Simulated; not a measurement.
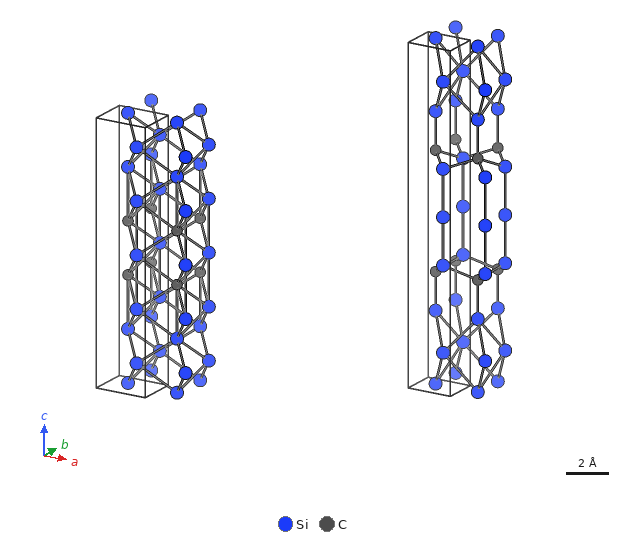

Two geometries of solid Si$_{4}$C (a generated structure, set up in P-6m2) (coarse preliminary run), drawn at one scale. One is the start of a relaxation, the other its converged end. The picture is a ball-and-stick view of the cell of the calculation, repeated 2 × 2 × 1 with one cell outlined, seen slightly off an axis.

Method: DFT PBE, scalar-relativistic, plane waves, PAW. Settings: plane-wave cutoff 420 eV; k-point mesh 6 × 6 × 2; occupations gaussian; smearing width 0.1 eV; no spin polarisation; cell and atoms relaxed; force threshold 0.04 eV/Å; at most 70 steps.

### Which of the two is the end point?

The right one is the relaxed one. The largest moves relative to the cell, 1.29 Å, are those of C atoms. Largest moves by element: C 1.29 Å, Si 1.03 Å. The drawn cell changes as follows: a = b 3.574 → 3.079 Å (−13.9 %), c 13.306 → 17.023 Å (+27.9 %); the volume changes by −5.1 %. Some distances before and after: Si–Si 2.661 → 4.297 Å, C–Si 2.455 → 3.479 Å, Si–Si 2.661 → 3.670 Å, Si–Si 2.661 → 3.598 Å. Bond angles that change, for instance: Si–Si–Si 65.6° → 91.8°, Si–Si–Si 65.6° → 90.7°, Si–Si–Si 93.4° → 74.1°. The space group stays P-6m2 (No. 187). The energy falls by 7.427 eV per cell of the calculation in 21 accepted moves (23 points after the start). Largest force component: 1.6 eV/Å at the start, 0.014 eV/Å at the end. Pressure: −3.54 GPa at the start and −0.17 GPa at the end. The SCF was repeated twice at an unchanged geometry on a basis and grid sized afresh for the cell, which shifted the energy by 98.4 meV per cell of the calculation at most.

Time and hardware: the PBE cell relaxation behind this (10 atoms in its input) took 1.7 min on one thread of Intel Xeon Platinum 8488C (Sapphire Rapids), with a peak memory of 0.43 GiB. Command: `dft run input.yaml --threads 1 --pin off --max-ram 2560MiB --backend cpu --events-out ev --progress --plain --runs-dir out`. The host was shared with other jobs. The program was a development build.
